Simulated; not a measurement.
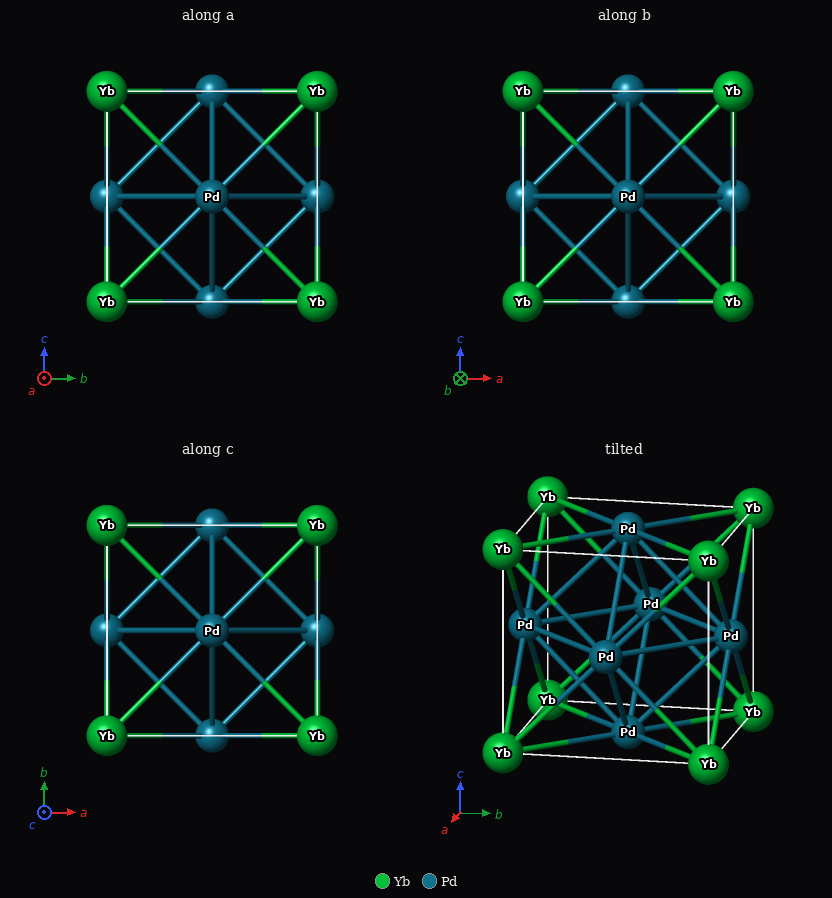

The crystal in a ball-and-stick representation, seen along the a axis, along the b axis, along the c axis and slightly off an axis. The parallelepiped is the conventional unit cell.

Lattice parameters: a = 4.012 Å, b = 4.012 Å, c = 4.012 Å, α = 90.00°, β = 90.00°, γ = 90.00°.

Question: Transcribe the picture into a table of Wyckoff sites.

Answer: Space group Pm-3m (No. 221).
```csv
atom,site,x,y,z
Yb,1a,0.0000,0.0000,0.0000
Pd,3c,0.0000,0.5000,0.5000
```

The initial geometry was a structure type known for this compound. The cell was then strained or its atoms displaced on purpose. It went into a calculation with the program.

Run time: the PBEsol single point behind this (4 atoms in its input) took 1.8 s of wall time on 4 threads (processor not recorded). The program was a development build.
